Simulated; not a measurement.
System: Cs, space group Fd-3m (No. 227).

Starting cell:
```
CELL_PARAMETERS angstrom
0.00000 5.53077 5.53077
5.53077 0.00000 5.53077
5.53077 5.53077 0.00000
ATOMIC_POSITIONS crystal
Cs 0.12500 0.12500 0.12500
Cs 0.87500 0.87500 0.87500
```

One of the inputs:
```
crystal:
  lattice:
    - [0.0, 5.4560242863, 5.4560242863]
    - [5.4560242863, 0.0, 5.4560242863]
    - [5.4560242863, 5.4560242863, 0.0]
  atoms:
    - { symbol: Cs, position: [0.125, 0.125, 0.125] }
    - { symbol: Cs, position: [0.875, 0.875, 0.875] }
hamiltonian:
  xc: pbesol
  pseudopotentials:
    kind: paw
    paw:
      Cs: "pseudopotentials/Cs.paw"
basis:
  ecutwfc: 420
  fft_grid_basis: typed
kpoints:
  mp_grid: { grid: [6, 6, 6], shift: [0, 0, 0] }
magnetization:
  spin_polarized: false
scf:
  occupations: { method: fermi_dirac, width: 0.1 }
  lower_state_search: "off"
output:
  stress: true
```

How it was computed, with an electronic-structure code: plane-wave DFT, scalar-relativistic PAW made under PBE with cores redone for the functional, no dispersion; the given relaxed cell is scaled uniformly, energy at zero smearing counts from the unscaled cell, pressure at the given Fermi-Dirac smearing is positive in compression. Level: PBEsol, no spin polarisation.

- wave cutoff: 420 eV
- smearing width: 0.1 eV
- k mesh: 6×6×6

V(given) is 169.18 Å³/atom.

Describe the result: the energy change per atom and pressure against V/V(given). The V/V(given) takes the values 0.88, 0.92, 0.96, 1.00, 1.04, 1.08, 1.12.

A third-order Birch–Murnaghan fit gives V0 = 171.99 Å³/atom, B0 = 0.758 GPa. The energy change per atom is 8.67 meV at V/V(given) 0.88 and 3.60 meV at 1.12; the lowest computed point is at V/V(given) 1.00 (0.00 meV), in a single well. The pressure falls from 0.12 GPa at V/V(given) 0.88 to −0.06 GPa at 1.12, and changes sign near 1.01.

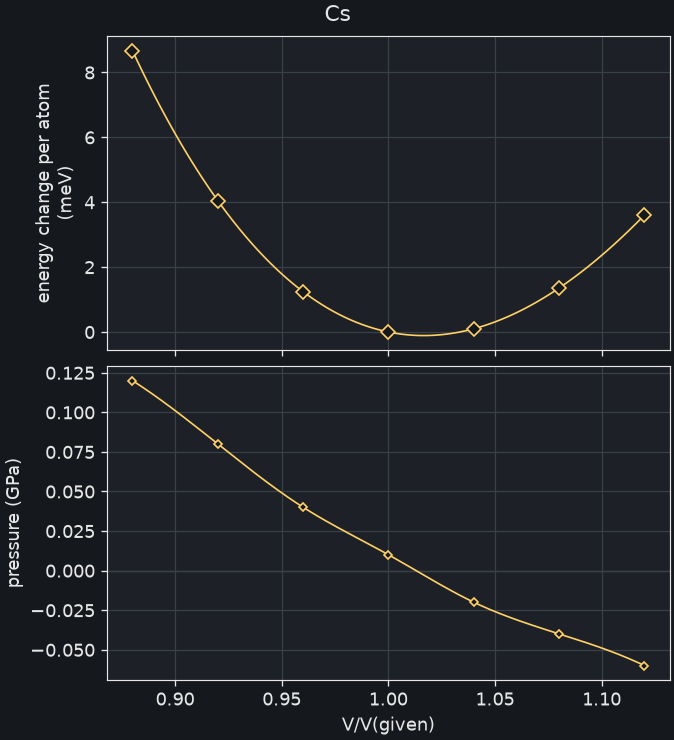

Timing: 7 timed runs behind this (PBEsol equation of state; inputs of 2 atoms) needed 2.3 to 3.5 s of wall time each (median 2.6 s), on 2 threads (processor not recorded). The program was a development build.
